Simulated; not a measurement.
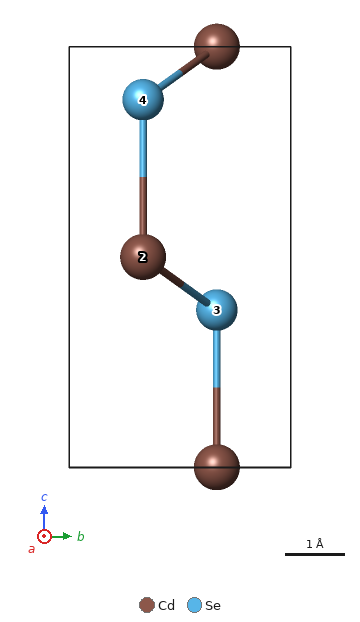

**Figure 1.** The structure as given in the input (ball-and-stick view of the cell of the calculation, along the a axis; atoms are numbered from 1 in the order of the input). An atom can appear more than once, as a periodic image.

## Run report: CdSe, band-structure calculation (part 1 of 2)

System: CdSe (4 atoms in the cell).
Method: DFT, r2SCAN with spin-orbit coupling, plane waves, PAW.

The structure was built on a prototype by a generator. The geometry comes from this level: r2SCAN (a point of a series of strains). It belongs to a series of runs on one base structure; here: uniaxial_z strain +1.0%. Figures and captions count atoms from 1; the log counts them from 0 in places.

What the program printed
```
scf.n_extra_bands = 10 over 72 filled bands (N_el = 72.0): the run solves 82 bands
Engine: dft, x86_64-unknown-linux-gnu
Pseudopotentials: kind: paw_fr
Pseudopotential: Cd, paw_fr, valence charge 20, recommended cutoff 500 eV (meta_gga), Cd.paw#standard-fr
Pseudopotential: Se, paw_fr, valence charge 16, recommended cutoff 500 eV (meta_gga), Se.paw#standard-fr
Functional definition: r2SCAN
  parameter k0 = 0.174
  parameter k1 = 0.065
  parameter a1 = 4.9479
  exchange = r2scan_x(k0 = k0, k1 = k1, a1 = a1)
  correlation = r2scan_c
non-collinear run that drives no moment, with spin-orbit: no starting moment large enough to seed its density (crystal.atoms[].spin), no starting occupations that ask for one, no magnetisation constraint and no magnetic field, so the semilocal B_xc is pinned to zero
Crystal: 4 atoms, lattice volume = 116.628 Å³
Basis set: ecut = 500 eV, 2973 PW (Γ), exchange–correlation on 128×128×216 points (64 copies of the dense FFT grid, shifted against one another)
Bands: 82, of which v1, the nominal top of the filled ones, is band 72 counted from 1 (71 counted from 0)
Symmetry: 12 space group operations + 12 with time reversal
Magnetic group: BNS 186.204 (UNI 1434), of the structure as read, at distance tolerance 4.9e-5 Å
k-points: 57 of 576 (time reversal used)
Projection manifold: j_resolved (fully-relativistic pseudo-atomic orbitals)
Non-local potential: Cd, projectors of the file, l = 0: 3, l = 1: 4, l = 2: 4, l = 3: 2
Non-local potential: Se, projectors of the file, l = 0: 2, l = 1: 4, l = 2: 6, l = 3: 2
PAW form: soft (Blöchl's): semilocal exchange-correlation on the pseudo side does not see the compensation charge
PAW frozen core: Cd, regenerated for the run's functional (the file was generated under x = pbe(κ = 0.804, μ = 0.2195149727645171), c = pbe(β = 0.06672455060314922))
PAW frozen core: Se, regenerated for the run's functional (the file was generated under x = pbe(κ = 0.804, μ = 0.2195149727645171), c = pbe(β = 0.06672455060314922))
PAW one-centre angular grid: Cd, 590 points (default); XC on 224 Gauss nodes
PAW one-centre angular grid: Se, 590 points (default); XC on 265 of its mesh's 2701 points in the sphere
Initial density: superposition of atomic densities (chi_scale 0.1, normalization cell, long waves kept (reshape's long-wave potential 0.00 eV rms))
Initial wavefunctions: pseudopotential atomic-orbital guess
Functional: x = r2scan, c = r2scan; τ floored in thin density (d = 2e-4 eV/Å³)
SCF iter   1: F=—  HF=-27473.780832 eV  |F-HF|=—  |Δ(HF+E_count)|=         —  Δρ=5.19e-2  dr2=2.87e0  dr2_τ=2.34e-3  dr2_m=0.00e0 (ungated)  ethr=3.10e-3  |M|=0.00e0 ∫|m|=0.00e0 μB  |m|>n=0.0e0 m-floor=0.0e0 τ_xc=0.0e0  β_m=0.30  ⟨swp⟩=8.4  Hψ=22602  notcnv=0  defer=1
preconditioner: auto → Resta (q_TF=auto, 2.518 Å⁻¹)  ε∞=3.8  [insulator: Δε(μ)=0.478 eV  Ē_g=12.350 eV  σ=0.020 eV  W_gap=1.00  n_scr=34 (ndim 8)  ℏωp=20.6 eV  f_vac=0.175  D(μ)=0.00/eV (n_scr^D=0)  ε∞_Penn≈3.8]
spin=Noncollinear: Resta preconditioning applied to the charge; magnetization (m_x, m_y, m_z) channels mix plain (no charge-response kernel on spin).
SCF iter   2: F=—  HF=-27473.199779 eV  |F-HF|=—  |Δ(HF+E_count)|=   5.81e-1  Δρ=3.10e-2  dr2=1.00e0  dr2_τ=1.14e-2  dr2_m=0.00e0 (ungated)  ethr=3.10e-3  |M|=0.00e0 ∫|m|=0.00e0 μB  |m|>n=0.0e0 m-floor=0.0e0 τ_xc=0.0e0  β_m=0.50  ⟨swp⟩=3.0  Hψ=7579  notcnv=0  defer=280
SCF iter   3: F=—  HF=-27472.950869 eV  |F-HF|=—  |Δ(HF+E_count)|=   2.49e-1  Δρ=9.32e-3  dr2=6.13e-2  dr2_τ=3.42e-4  dr2_m=0.00e0 (ungated)  ethr=1.39e-3  |M|=0.00e0 ∫|m|=0.00e0 μB  |m|>n=0.0e0 m-floor=0.0e0 τ_xc=0.0e0  β_m=0.72  ⟨swp⟩=3.0  Hψ=7148  notcnv=0  defer=280
SCF iter   4: F=—  HF=-27472.947001 eV  |F-HF|=—  |Δ(HF+E_count)|=   3.87e-3  Δρ=1.12e-3  dr2=2.19e-3  dr2_τ=1.82e-5  dr2_m=0.00e0 (ungated)  ethr=8.52e-5  |M|=0.00e0 ∫|m|=0.00e0 μB  |m|>n=0.0e0 m-floor=0.0e0 τ_xc=0.0e0  β_m=0.72  ⟨swp⟩=3.3  Hψ=9184  notcnv=0  defer=262
SCF iter   5: F=—  HF=-27472.948160 eV  |F-HF|=—  |Δ(HF+E_count)|=   1.16e-3  Δρ=5.88e-4  dr2=3.79e-4  dr2_τ=4.64e-6  dr2_m=0.00e0 (ungated)  ethr=3.04e-6  |M|=0.00e0 ∫|m|=0.00e0 μB  |m|>n=0.0e0 m-floor=0.0e0 τ_xc=0.0e0  β_m=0.78  ⟨swp⟩=2.0  Hψ=7910  notcnv=0  defer=262
SCF iter   6: F=—  HF=-27472.948406 eV  |F-HF|=—  |Δ(HF+E_count)|=   2.45e-4  Δρ=2.01e-4  dr2=6.89e-5  dr2_τ=7.38e-7  dr2_m=0.00e0 (ungated)  ethr=5.27e-7  |M|=0.00e0 ∫|m|=0.00e0 μB  |m|>n=0.0e0 m-floor=0.0e0 τ_xc=0.0e0  β_m=0.86  ⟨swp⟩=2.0  Hψ=7604  notcnv=0  defer=262
SCF iter   7: F=—  HF=-27472.948928 eV  |F-HF|=—  |Δ(HF+E_count)|=   5.23e-4  Δρ=4.99e-5  dr2=3.02e-6  dr2_τ=1.46e-8  dr2_m=0.00e0 (ungated)  ethr=9.57e-8  |M|=0.00e0 ∫|m|=0.00e0 μB  |m|>n=0.0e0 m-floor=0.0e0 τ_xc=0.0e0  β_m=0.93  ⟨swp⟩=2.0  Hψ=6530  notcnv=0  defer=262
SCF iter   8: F=—  HF=-27472.948931 eV  |F-HF|=—  |Δ(HF+E_count)|=   3.27e-6  Δρ=8.61e-6  dr2=1.21e-7  dr2_τ=1.11e-9  dr2_m=0.00e0 (ungated)  ethr=4.20e-9  |M|=0.00e0 ∫|m|=0.00e0 μB  |m|>n=0.0e0 m-floor=0.0e0 τ_xc=0.0e0  β_m=0.97  ⟨swp⟩=2.6  Hψ=7569  notcnv=0  defer=262
SCF iter   9: F=-27472.948932 eV  HF=-27472.948932 eV  |F-HF|=6.73e-10  |Δ(HF+E_count)|=   1.28e-7  Δρ=1.89e-6  dr2=5.90e-9  dr2_τ=6.46e-11  dr2_m=0.00e0 (ungated)  ethr=1.39e-10  |M|=0.00e0 ∫|m|=0.00e0 μB  |m|>n=0.0e0 m-floor=0.0e0 τ_xc=0.0e0  ⟨swp⟩=15.4  Hψ=40309  notcnv=0
SCF 1 converged in 9 iterations: F = -27472.948932 eV  dr2 = 5.90e-9
  greatest PAW one-centre occupation: 1.001 electrons in one spin orbital (limit 2), on the Cd atom at site 1 (counted from 0), in its partial waves of l = 0
NSCF: frozen V_eff on 6 k-points
SCF converged after 9 iterations
Magnetization: |M| = 0.0000 μB,  M = (+0.0000, +0.0000, +0.0000) μB
Absolute magnetization: 0.0000 μB (∫|m|)
  site 0: m = (+0.0000, +0.0000, +0.0000) μB, |m| = 0.0000 μB  (R = 1.10 Å)
  site 1: m = (+0.0000, +0.0000, +0.0000) μB, |m| = 0.0000 μB  (R = 1.10 Å)
  site 2: m = (+0.0000, +0.0000, +0.0000) μB, |m| = 0.0000 μB  (R = 1.10 Å)
  site 3: m = (+0.0000, +0.0000, +0.0000) μB, |m| = 0.0000 μB  (R = 1.10 Å)
Free energy (F): -27472.948932 eV
Harris-Foulkes:  -27472.948932 eV  (|F-HF|=6.73e-10)
Internal energy: -27472.948932 eV  (E = F + TS)
E sigma→0 (E₀):  -27472.948932 eV
Fermi energy:    7.278558 eV
--- Per-component energies (eV) ---
  E_band       = -1887.555571
  E_kinetic    = 1248.138209
  E_local      = -12945.245590  (includes V_loc(G=0)·N_el)
  E_nonlocal   = -1124.503941
  E_hartree    = 6149.991706
  E_xc         = -532.995417
  E_vxc        = -702.950673  (∫ρ·V_xc dr)
  E_paw        = -12038.452483  (= ΣΔE_a)
  E_vpaw       = -708.039169  (= ΣTr[D̂ρ^β])
  E_aug_tail   = -0.000410  (compensation charges beyond the density's cutoff)
  E_vtau       = 45.061329  (kinetic-family band-sum trace: ∫τ·v_τ [+ j·A + Jᵃ·Aᵃ] dr)
  E_ewald      = -8225.254778
  E_core_change = -4.626228  (= ΣΔE_core)
  E_smearing   = -0.000000  (= −TS)
  E_closure    = 0.000000  (closes the sum)
  Σ components = -27472.948932   (vs F -27472.948932, Δ=0.00e0)
--- Forces (eV/Å), atoms counted from 1 ---
  atom   1  Cd     0.00000000    -0.00000000    -0.00227073
  atom   2  Cd    -0.00000000     0.00000000    -0.00227073
  atom   3  Se     0.00000000     0.00000000     0.00226190
  atom   4  Se    -0.00000000    -0.00000000     0.00226190
  max |Σ_I F_I| component: 1.77e-5 eV/Å
--- Stress (GPa, compression-positive) ---
       -0.409407      -0.000000      -0.000000
       -0.000000      -0.409407      -0.000000
       -0.000000      -0.000000      -0.824161
  P = ⅓ Tr σ = -0.5477 GPa (-5.477 kbar)
--- Band table (eV; the first three rows and the last of 57) ---
  k-point 0: bands = ["-97.6360", "-97.6360", "-97.6360", "-97.6360", "-61.7835", "-61.7835", "-61.7834", "-61.7834", "-56.0596", "-56.0596", "-56.0596", "-56.0596", "-56.0594", "-56.0594", "-56.0592", "-56.0592", "-41.1311", "-41.1311", "-41.1311", "-41.1311", "-41.1288", "-41.1288", "-41.1287", "-41.1287", "-40.2360", "-40.2360", "-40.2360", "-40.2360", "-40.2332", "-40.2332", "-40.2331", "-40.2331", "-40.2318", "-40.2318", "-40.2318", "-40.2318", "-6.1315", "-6.1315", "-5.7836", "-5.7836", "-1.7077", "-1.7077", "-1.6958", "-1.6958", "-1.6630", "-1.6630", "-1.3981", "-1.3981", "-1.1593", "-1.1593", "-1.0378", "-1.0378", "-0.9157", "-0.9157", "-0.9082", "-0.9082", "-0.8046", "-0.8046", "-0.5858", "-0.5858", "2.4491", "2.4491", "5.8612", "5.8612", "6.0902", "6.0902", "6.4179", "6.4179", "6.7541", "6.7541", "6.8036", "6.8036", "7.7500", "7.7500", "9.3772", "9.3772", "12.8874", "12.8874", "13.2275", "13.2275", "13.3636", "13.3636"]
  k-point 1: bands = ["-97.6360", "-97.6360", "-97.6360", "-97.6360", "-61.7834", "-61.7834", "-61.7834", "-61.7834", "-56.0596", "-56.0596", "-56.0596", "-56.0596", "-56.0593", "-56.0593", "-56.0592", "-56.0592", "-41.1311", "-41.1311", "-41.1311", "-41.1311", "-41.1288", "-41.1288", "-41.1288", "-41.1288", "-40.2360", "-40.2360", "-40.2360", "-40.2360", "-40.2332", "-40.2332", "-40.2331", "-40.2331", "-40.2318", "-40.2318", "-40.2318", "-40.2318", "-6.0803", "-6.0803", "-5.8339", "-5.8339", "-1.7020", "-1.7020", "-1.6704", "-1.6704", "-1.6643", "-1.6643", "-1.4519", "-1.4519", "-1.1396", "-1.1396", "-1.0439", "-1.0439", "-0.9051", "-0.9051", "-0.8925", "-0.8925", "-0.8194", "-0.8194", "-0.7116", "-0.7116", "2.9445", "2.9445", "5.5119", "5.5119", "5.9576", "5.9576", "6.1881", "6.1881", "6.4678", "6.4678", "6.6919", "6.6919", "8.7177", "8.7177", "9.4553", "9.4553", "12.7791", "12.7791", "13.1389", "13.1389", "13.3027", "13.3027"]
  k-point 2: bands = ["-97.6360", "-97.6360", "-97.6360", "-97.6360", "-61.7834", "-61.7834", "-61.7834", "-61.7834", "-56.0596", "-56.0596", "-56.0596", "-56.0596", "-56.0593", "-56.0593", "-56.0593", "-56.0593", "-41.1311", "-41.1311", "-41.1311", "-41.1311", "-41.1288", "-41.1288", "-41.1288", "-41.1288", "-40.2360", "-40.2360", "-40.2360", "-40.2360", "-40.2331", "-40.2331", "-40.2331", "-40.2331", "-40.2318", "-40.2318", "-40.2318", "-40.2318", "-5.9566", "-5.9566", "-5.9566", "-5.9566", "-1.6870", "-1.6870", "-1.6870", "-1.6870", "-1.5699", "-1.5699", "-1.5699", "-1.5699", "-1.0855", "-1.0855", "-1.0855", "-1.0855", "-0.8570", "-0.8570", "-0.8570", "-0.8570", "-0.8556", "-0.8556", "-0.8556", "-0.8556", "4.1074", "4.1074", "4.1074", "4.1074", "6.2006", "6.2006", "6.2006", "6.2006", "6.4331", "6.4331", "6.4331", "6.4331", "9.4612", "9.4612", "9.4612", "9.4612", "12.8826", "12.8826", "12.8826", "12.8826", "13.3891", "13.3891"]
  k-point 56: bands = ["-97.6360", "-97.6360", "-97.6360", "-97.6360", "-61.7835", "-61.7835", "-61.7835", "-61.7835", "-56.0598", "-56.0598", "-56.0598", "-56.0598", "-56.0593", "-56.0593", "-56.0593", "-56.0593", "-41.1311", "-41.1311", "-41.1311", "-41.1311", "-41.1288", "-41.1288", "-41.1288", "-41.1288", "-40.2360", "-40.2360", "-40.2360", "-40.2360", "-40.2332", "-40.2332", "-40.2331", "-40.2331", "-40.2318", "-40.2318", "-40.2318", "-40.2318", "-5.6948", "-5.6948", "-5.6928", "-5.6928", "-1.6334", "-1.6334", "-1.5480", "-1.5480", "-1.4962", "-1.4962", "-1.3464", "-1.3464", "-0.9695", "-0.9695", "-0.9154", "-0.9154", "-0.8807", "-0.8807", "-0.8108", "-0.8108", "-0.5754", "-0.5754", "-0.4404", "-0.4404", "2.7056", "2.7056", "2.8038", "2.8038", "4.3019", "4.3019", "4.4004", "4.4004", "5.5516", "5.5516", "5.6084", "5.6084", "10.7797", "10.7797", "10.8473", "10.8473", "12.7010", "12.7010", "12.8019", "12.8019", "13.3323", "13.3323"]
```

File rho_z.tsv
```
# z_ang	rho[e/angstrom^3]	m_x[e/angstrom^3]	m_y[e/angstrom^3]	m_z[e/angstrom^3]	m_norm[e/angstrom^3]
# format = dft-planar-average/11
# lattice	4.340723665	-0.000000000	0.000000000
# lattice	-2.170361833	3.759176965	0.000000000
# lattice	0.000000000	0.000000000	7.147412442
# sites	4
# site	48	0.000000000	2.506117977	0.004132935
# site	48	2.170361833	1.253058988	3.577839157
# site	34	0.000000000	2.506117977	2.676146730
# site	34	2.170361833	1.253058988	6.249852952
0.000000	1.376728e0	0.000000e0	0.000000e0	0.000000e0	0.000000e0
0.132359	1.265221e0	0.000000e0	0.000000e0	0.000000e0	0.000000e0
0.264719	1.021596e0	0.000000e0	0.000000e0	0.000000e0	0.000000e0
0.397078	7.259634e-1	0.000000e0	0.000000e0	0.000000e0	0.000000e0
0.529438	4.589071e-1	0.000000e0	0.000000e0	0.000000e0	0.000000e0
0.661797	2.667992e-1	0.000000e0	0.000000e0	0.000000e0	0.000000e0
0.794157	1.536676e-1	0.000000e0	0.000000e0	0.000000e0	0.000000e0
0.926516	9.726575e-2	0.000000e0	0.000000e0	0.000000e0	0.000000e0
1.058876	7.229431e-2	0.000000e0	0.000000e0	0.000000e0	0.000000e0
1.191235	6.357607e-2	0.000000e0	0.000000e0	0.000000e0	0.000000e0
1.323595	6.458605e-2	0.000000e0	0.000000e0	0.000000e0	0.000000e0
1.455954	7.298033e-2	0.000000e0	0.000000e0	0.000000e0	0.000000e0
1.588314	8.820998e-2	0.000000e0	0.000000e0	0.000000e0	0.000000e0
1.720673	1.108648e-1	0.000000e0	0.000000e0	0.000000e0	0.000000e0
1.853033	1.414622e-1	0.000000e0	0.000000e0	0.000000e0	0.000000e0
1.985392	1.884030e-1	0.000000e0	0.000000e0	0.000000e0	0.000000e0
2.117752	2.745283e-1	0.000000e0	0.000000e0	0.000000e0	0.000000e0
2.250111	4.381005e-1	0.000000e0	0.000000e0	0.000000e0	0.000000e0
2.382471	7.128944e-1	0.000000e0	0.000000e0	0.000000e0	0.000000e0
2.514830	1.050031e0	0.000000e0	0.000000e0	0.000000e0	0.000000e0
2.647190	1.276527e0	0.000000e0	0.000000e0	0.000000e0	0.000000e0
2.779549	1.252830e0	0.000000e0	0.000000e0	0.000000e0	0.000000e0
2.911909	1.069520e0	0.000000e0	0.000000e0	0.000000e0	0.000000e0
```

The run behind this (4 atoms in its input) took 13 s of wall time on one NVIDIA H100 GPU, with 2 threads of AMD EPYC 7R13 (Zen 3). The host was shared with other jobs. The program was a development build.
